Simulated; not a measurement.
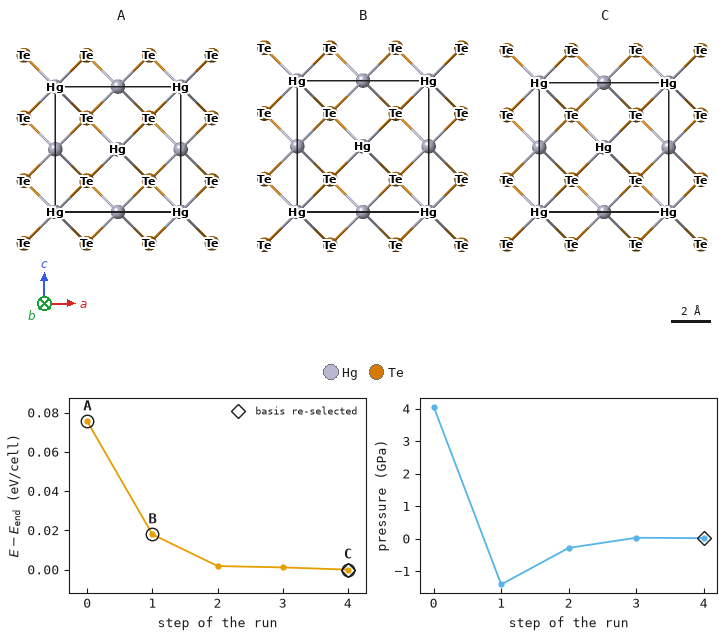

Frames of a relaxation of solid HgTe (a generated structure, set up in F-43m), marked on the history of the run. The picture is a ball-and-stick view of the conventional cell (4 times the calculation's cell), seen along the b axis. Lengths and directions refer to the drawn axes.

Computed with DFT PBE, scalar-relativistic, plane waves, PAW.

The input:
```yaml
crystal:
  lattice:
    - [0.0, 3.2234988908, 3.2234988908]
    - [3.2234988908, 0.0, 3.2234988908]
    - [3.2234988908, 3.2234988908, 0.0]
  atoms:
    - { symbol: Hg, position: [0.0, 0.0, 0.0] }
    - { symbol: Te, position: [0.25, 0.25, 0.25] }
basis:
  ecutwfc: 420
kpoints:
  mp_grid: { grid: [12, 12, 12] }
hamiltonian:
  xc: pbe
scf:
  occupations: { method: gaussian, width: 0.1 }
output:
  forces: true
  stress: true
  eigenvalues: true
relax:
  adjacent_minimum: "off"
  f_tol: 0.005
  max_steps: 80
  cell: { stress_tol: 0.05 }
```

Run as
```bash
dft run input.yaml --threads 2 --pin off --max-ram 5120MiB --backend cpu --events-out ev --progress --plain --runs-dir out
```

> What happens along the run?

No atom moves by more than 0.005 Å relative to the cell. The volume changes by +9.7 %, with a = b = c 6.447 → 6.650 Å (+3.1 %). Near-neighbour distances that change, for instance: Hg1–Te2 2.792 → 2.879 Å. The space group stays F-43m (No. 216). After 3 accepted moves (4 points after the start) the energy has fallen by 75.5 meV per cell of the calculation. All forces vanish by symmetry, so only the cell relaxes. The pressure goes from 4.06 to 0.02 GPa. At 1 point the geometry stayed and the basis and grid were re-selected for the new cell (energy shift of 1.1 meV per cell of the calculation at most each time). Energy changes below include the shifts from bases selected anew. From step 0 to 1: volume +15.0 %, energy −57.6 meV per cell of the calculation. From step 1 to 4: volume −4.6 %, energy −17.9 meV per cell of the calculation.

A run of the PBE cell relaxation behind this (2 atoms in its input) took 22 s on 2 threads of Arm Neoverse V2, with a peak memory of 0.46 GiB. The host was shared with other jobs. The program was a development build.
